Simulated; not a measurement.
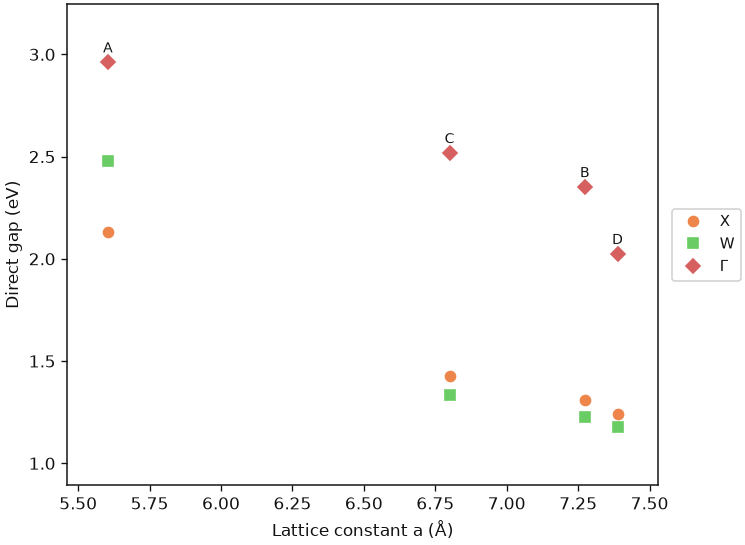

Direct gap at each named k point, for four zincblende crystals against the lattice constant, each in a cell relaxed with r2SCAN. All by the program with LDA, without spin-orbit coupling, no moments; potentials: built-in PAW set.

Question: Which letter is which compound? They are LaBi, LaAs, LaN and LaSb.

Answer: A is LaN; B is LaSb; C is LaAs; D is LaBi.

Question: How does the value at Γ change from N to Bi?

Answer: LaN 2.96, LaAs 2.52, LaSb 2.35 and LaBi 2.02 eV: it falls at each step to the heavier element.

```
compound  a (Å)  k mesh  X (eV)  W (eV)  Γ (eV)  smallest gap found (eV)
     LaN  5.605   8×8×8    2.13    2.48    2.96                     1.00
    LaAs  6.800   6×6×6    1.43    1.33    2.52                     1.33
    LaSb  7.274   6×6×6    1.31    1.23    2.35                     1.23
    LaBi  7.388   6×6×6    1.24    1.18    2.02                     1.13
```

The PAW data sets were made with another functional. Semilocal functionals put the empty 4f levels of La too low. Spin-orbit coupling is left out, which matters for Bi, La, Sb and As. LDA, GGA and most meta-GGA functionals understate gaps. The usual form of LaN is rocksalt. The usual form of LaAs is rocksalt. The usual form of LaSb is rocksalt. The usual form of LaBi is rocksalt. In LaN and LaBi the smallest gap is indirect or lies off these points.

Cost: 4 timed runs behind this (LDA single point; inputs of 2 atoms) took 1.5 to 2.2 s of wall time each, on 2 threads of Arm Neoverse V1 (where recorded). Launch command of the longest: `dft run input.yaml --threads 2 --pin off --max-ram 2211MiB --backend cpu --events-out ev --progress --plain --runs-dir out`. Some hosts were shared with other jobs. The program was a development build.
